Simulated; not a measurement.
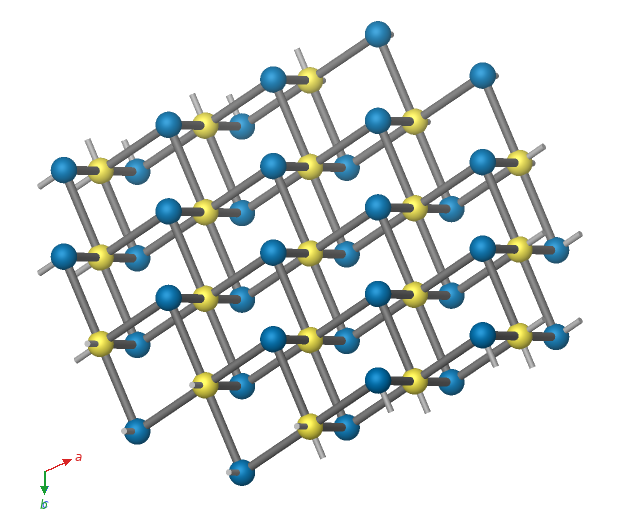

The picture shows a finite piece of the underlying net of a crystal structure, nodes on the atoms' positions. Nodes are coloured by topological kind. One layer is drawn. Edges to nodes outside the piece are drawn as stubs.

Question: Describe the net.

Answer: A binodal (3,6)-connected, two-periodic (layers) net. It is the kgd net, known from the layers of CdI2 (1T type).

Question: Give point symbol and coordination sequence of each kind of node.

Answer: 3-connected node: 4^3, sequence 3, 12, 9, 24, 15, 36; 6-connected node: 4^6.6^6.8^3, sequence 6, 6, 18, 12, 30, 18.

Where the net comes from. Te₂Mo (space group P-3m1, No. 164). Coordinates: coordinates from a relaxation with the program, DFT, PBE, PAW with the program's default frozen-core files, scalar-relativistic; the starting structure was generated, so it need not be a known form of this composition. Bonds are taken as Mo–Te below 3.1 Å; no other contact counts. Atoms with one bond or none are removed and atoms with two bonds are replaced by edges, until no such atom is left. Te is a 3-connected node; Mo is a 6-connected node, in the ratio 2:1.

Cost: the run behind this (3 atoms in its input) took 1.8 min (wall time) on one thread of Intel Xeon Platinum 8488C (Sapphire Rapids). The command was `dft run input.yaml --threads 1 --pin off --max-ram 3072MiB --backend cpu --events-out ev --progress --plain --runs-dir out`. The host was shared, so the time is rough. The program was a development build.
